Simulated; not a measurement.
# What a change does: band-structure calculation on HfN

System: HfN (P-6m2, 2 atoms in the cell).
Method of the first run: DFT, PBE, all-electron LAPW, scalar-relativistic, no spin polarisation.

Text and figures count atoms from 1; the logs count them from 0 in places.

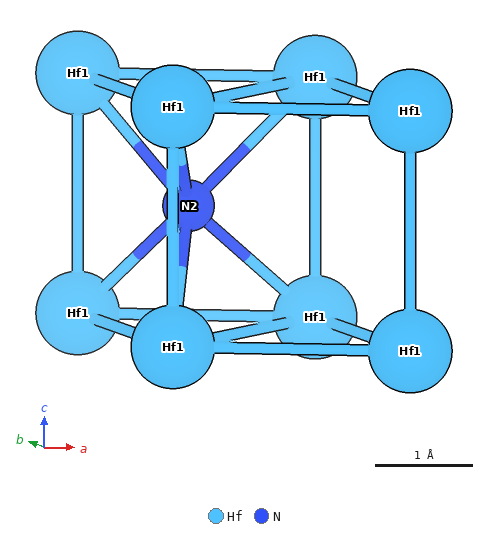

The structure as given in the input (ball-and-stick view of the cell of the calculation, seen slightly off an axis; atoms are numbered from 1 in the order of the input).

**The input, the first run**
```yaml
crystal:
  lattice:
    - [2.4741260101, 0.0, 0.0]
    - [-1.2370630051, 2.1426559769, 0.0]
    - [0.0, 0.0, 2.5156553628]
  atoms:
    - { symbol: Hf, position: [0.0, 0.0, 0.0] }
    - { symbol: "N", position: [0.3333333333, 0.6666666667, 0.5] }
kpoints:
  mp_grid: { grid: [16, 16, 14] }
  band_path:
    path:
      - [0.0, 0.0, 0.0]
      - [0.5, 0.0, 0.0]
      - [0.3333333333, 0.3333333333, 0.0]
      - [0.0, 0.0, 0.0]
      - [0.0, 0.0, 0.5]
      - [0.5, 0.0, 0.5]
      - [0.3333333333, 0.3333333333, 0.5]
      - [0.0, 0.0, 0.5]
      - [0.5, 0.0, 0.5]
    npoints: 8
scf:
  occupations: { method: fermi_dirac, width: 0.1 }
hamiltonian:
  xc: pbe
  pseudopotentials: { kind: all_electron, lapw: { basis_error: 0.001 } }
output:
  forces: true
  stress: true
  eigenvalues: true
  populations: true
  dos: { projected: true, de: 0.2, e_range: [-14, 8] }
```

Launched with:
```bash
dft run input.yaml --threads 1 --pin off --max-ram 2048MiB --backend cpu --events-out ev --progress --plain --runs-dir out
```

Hardware: 1 thread of Intel Xeon (Sapphire Rapids), 64 GiB of memory available, shared host.

**Output, shortened to warnings, some set-up lines, iterations and results (the first run)**
```
Basis set: ecut = 500.36775911632225 eV, 339 PW (Γ), exchange–correlation at level 2
Symmetry: 12 space group operations
k-points: 240 of 3584 (time reversal used)
Initial density: superposition of atomic densities (chi_scale 0.1, normalization cell, long waves kept (reshape's long-wave potential 0.00 eV rms))
[...]
SCF iter   1: F=—  HF=-411736.169292 eV  |F-HF|=—  |Δ(HF+E_count)|=         —  Δρ=2.14e-1  dr2=5.49e0  ethr=1.08e-2  ⟨swp⟩=2.0  Hψ=48395  notcnv=0
SCF iter   2: F=—  HF=-411733.714265 eV  |F-HF|=—  |Δ(HF+E_count)|=    2.46e0  Δρ=6.30e-2  dr2=5.19e-1  ethr=1.02e-3  ⟨swp⟩=2.0  Hψ=37439  notcnv=0
SCF iter   3: F=—  HF=-411733.471550 eV  |F-HF|=—  |Δ(HF+E_count)|=   2.43e-1  Δρ=1.68e-2  dr2=1.87e-2  ethr=1.02e-3  ⟨swp⟩=2.3  Hψ=22526  notcnv=0
SCF iter   4: F=—  HF=-411733.437146 eV  |F-HF|=—  |Δ(HF+E_count)|=         —  Δρ=1.11e-2  dr2=9.99e-3  ethr=3.66e-5  ⟨swp⟩=2.2  Hψ=22158  notcnv=0
SCF iter   5: F=—  HF=-411733.432553 eV  |F-HF|=—  |Δ(HF+E_count)|=   4.59e-3  Δρ=3.15e-3  dr2=8.47e-4  ethr=1.96e-5  ⟨swp⟩=2.1  Hψ=21898  notcnv=0
SCF iter   6: F=—  HF=-411733.432662 eV  |F-HF|=—  |Δ(HF+E_count)|=   1.09e-4  Δρ=4.70e-4  dr2=1.57e-5  ethr=1.66e-6  ⟨swp⟩=2.0  Hψ=21885  notcnv=0
SCF iter   7: F=—  HF=-411733.432669 eV  |F-HF|=—  |Δ(HF+E_count)|=   7.08e-6  Δρ=5.01e-5  dr2=1.27e-7  ethr=3.08e-8  ⟨swp⟩=2.2  Hψ=21997  notcnv=0
SCF iter   8: F=-411733.432669 eV  HF=-411733.432669 eV  |F-HF|=8.15e-10  |Δ(HF+E_count)|=   1.00e-7  Δρ=4.37e-6  dr2=6.03e-10  ethr=2.49e-10  ⟨swp⟩=3.0  Hψ=22621  notcnv=0
SCF 1 converged in 8 iterations: F = -411733.432669 eV  dr2 = 6.03e-10
NSCF: frozen V_eff on 65 k-points
SCF converged after 8 iterations
Free energy (F): -411733.432669 eV
Harris-Foulkes:  -411733.432669 eV  (|F-HF|=8.15e-10)
Internal energy: -411733.414666 eV  (E = F + TS)
E sigma→0 (E₀):  -411733.423668 eV
Entropy (-TS):   -0.018003 eV (-9.001 meV/atom)
Fermi energy:    40.623450 eV
--- Per-component energies (eV) ---
  E_band       = -4444.142104
  E_kinetic    = 458074.130030
  E_xc         = -8623.978863
  E_electrostatic = -861183.565834  (all electrons and nuclei)
  E_smearing   = -0.018003  (= −TS)
  E_closure    = 0.000000  (closes the sum)
  E_atoms      = -411724.663545  (free atoms, spherical and without spin; not in F)
  Σ components = -411733.432669   (vs F -411733.432669, Δ=0.00e0)
  Basis errors (estimates in eV, not in F): energy 3.5e-4 per atom: plane waves 3.1e-4 (1.7e-4 summed), levels above the bands 4.1e-70, relativity 3.3e-8, radial functions 4.3e-5, core shells 8.5e-11; eigenvalues (radial functions only) 1.4e-5; not estimated: angular momenta, meshes, grids; target …
--- Forces (eV/Å), atoms counted from 1 ---
  atom   1  Hf     0.00000000    -0.00000000     0.00000000
  atom   2  N     -0.00000000    -0.00000000     0.00000000
  max |Σ_I F_I| component: 1.48e-16 eV/Å
--- Stress (GPa, compression-positive) ---
      460.047734       0.000000       0.000000
       -0.000000     460.047734      -0.000000
        0.000000      -0.000000     460.221735
  P = ⅓ Tr σ = 460.1057 GPa (4601.057 kbar)
--- Löwdin populations: 2 sites ---
  site symbol       q [e]
     0     Hf     71.6364
     1      N      7.3156
  spilling = 0.000608 (of n_electrons = 79.000000)
```

The input of the second run differs as follows (lines with − go, lines with + come):
```diff
-  pseudopotentials: { kind: all_electron, lapw: { basis_error: 0.001 } }
+  pseudopotentials: { kind: paw }
+  write_density: true
+  write_potential: true
+  elf: true
+  volumetric_format: npy
```

What does this change do to the results?

The total energies belong to different models, so their difference says nothing on which is more stable or more accurate. The pressure goes from 460.11 to 459.59 GPa. The SCF takes 7 iterations against 8. The plane waves at Γ go from 339 to 255. On the same kind of shared host the second run took about 0.12 times as long. The two runs start from different initial densities, which also moves the count.

**Output, shortened to warnings, some set-up lines, iterations and results (the second run)**
```
Basis set: ecut = 420 eV, 255 PW (Γ), exchange–correlation on 36×36×36 points (8 copies of the dense FFT grid, shifted against one another)
Symmetry: 12 space group operations
k-points: 240 of 3584 (time reversal used)
Initial density: superposition of atomic densities (neutral atoms: chi_scale 0, normalization atom), corrected by the library's trained network
[...]
SCF iter   1: F=—  HF=-16098.419376 eV  |F-HF|=—  |Δ(HF+E_count)|=         —  Δρ=3.55e-2  dr2=7.09e-2  ethr=1.77e-3  ⟨swp⟩=5.3  Hψ=23601  notcnv=0
SCF iter   2: F=—  HF=-16098.427972 eV  |F-HF|=—  |Δ(HF+E_count)|=   8.60e-3  Δρ=2.10e-2  dr2=2.93e-2  ethr=2.29e-4  ⟨swp⟩=1.7  Hψ=7630  notcnv=0
SCF iter   3: F=—  HF=-16098.438754 eV  |F-HF|=—  |Δ(HF+E_count)|=   1.08e-2  Δρ=6.33e-3  dr2=3.03e-3  ethr=9.45e-5  ⟨swp⟩=2.1  Hψ=9593  notcnv=0
SCF iter   4: F=—  HF=-16098.435685 eV  |F-HF|=—  |Δ(HF+E_count)|=   3.07e-3  Δρ=1.12e-3  dr2=6.93e-5  ethr=9.78e-6  ⟨swp⟩=2.1  Hψ=9614  notcnv=0  defer=11
SCF iter   5: F=—  HF=-16098.435708 eV  |F-HF|=—  |Δ(HF+E_count)|=   2.31e-5  Δρ=2.55e-4  dr2=3.86e-6  ethr=2.23e-7  ⟨swp⟩=2.3  Hψ=9135  notcnv=0  defer=11
SCF iter   6: F=—  HF=-16098.435727 eV  |F-HF|=—  |Δ(HF+E_count)|=   1.85e-5  Δρ=4.70e-5  dr2=8.77e-8  ethr=3.23e-10  ⟨swp⟩=10.4  Hψ=46321  notcnv=0
SCF iter   7: F=-16098.435727 eV  HF=-16098.435727 eV  |F-HF|=3.64e-12  |Δ(HF+E_count)|=   2.73e-8  Δρ=5.52e-6  dr2=1.37e-9  ethr=2.83e-10  ⟨swp⟩=9.8  Hψ=35615  notcnv=0
SCF 1 converged in 7 iterations: F = -16098.435727 eV  dr2 = 1.37e-9
NSCF: frozen V_eff on 65 k-points
SCF converged after 7 iterations
Free energy (F): -16098.435727 eV
Harris-Foulkes:  -16098.435727 eV  (|F-HF|=3.64e-12)
Internal energy: -16098.417707 eV  (E = F + TS)
E sigma→0 (E₀):  -16098.426717 eV
Entropy (-TS):   -0.018020 eV (-9.010 meV/atom)
Fermi energy:    39.942185 eV
--- Per-component energies (eV) ---
  E_band       = 713.495391
  E_kinetic    = 624.149640
  E_local      = -3157.078736  (includes V_loc(G=0)·N_el)
  E_nonlocal   = -1186.684513
  E_hartree    = 1717.082590
  E_xc         = -380.076464
  E_vxc        = -369.109943  (∫ρ·V_xc dr)
  E_paw        = -7072.645481  (= ΣΔE_a)
  E_vpaw       = 1368.052297  (= ΣTr[D̂ρ^β])
  E_aug_tail   = 0.000109  (compensation charges beyond the density's cutoff)
  E_ewald      = -6643.164853
  E_smearing   = -0.018020  (= −TS)
  E_closure    = 0.000000  (closes the sum)
  Σ components = -16098.435727   (vs F -16098.435727, Δ=0.00e0)
--- Forces (eV/Å), atoms counted from 1 ---
  atom   1  Hf     0.00000000    -0.00000000    -0.00000000
  atom   2  N      0.00000000    -0.00000000     0.00000000
  max |Σ_I F_I| component: 2.96e-16 eV/Å
--- Stress (GPa, compression-positive) ---
      459.584030      -0.000000       0.000000
        0.000000     459.584030      -0.000000
        0.000000      -0.000000     459.598009
  P = ⅓ Tr σ = 459.5887 GPa (4595.887 kbar)
--- Löwdin populations: 2 sites ---
  site symbol       q [e]
     0     Hf     25.6325
     1      N      5.3134
  spilling = 0.001743 (of n_electrons = 31.000000)
```

**The two runs side by side**

| quantity | the first run | the second run |
| --- | --- | --- |
| outcome | converged | converged |
| free energy per atom (eV) | −205866.7163 | −8049.2179 |
| energy per atom, smearing taken to zero (eV) | −205866.7118 | −8049.2134 |
| pressure (GPa) | 460.11 | 459.59 |
| largest force (eV/Å) | 0.000 | 0.000 |
| SCF iterations | 8 | 7 |
| irreducible k-points | 240 | 240 |
| plane waves at Γ | 339 | 255 |
| wall time (shared host) | 70 s | 8.2 s |

For both runs: Spin–orbit coupling is left out, which matters for Hf. The cell holds an odd number of electrons but the run has no spin polarisation. The cell is under a pressure of 460 GPa at this level, so it is not at its volume of zero pressure.
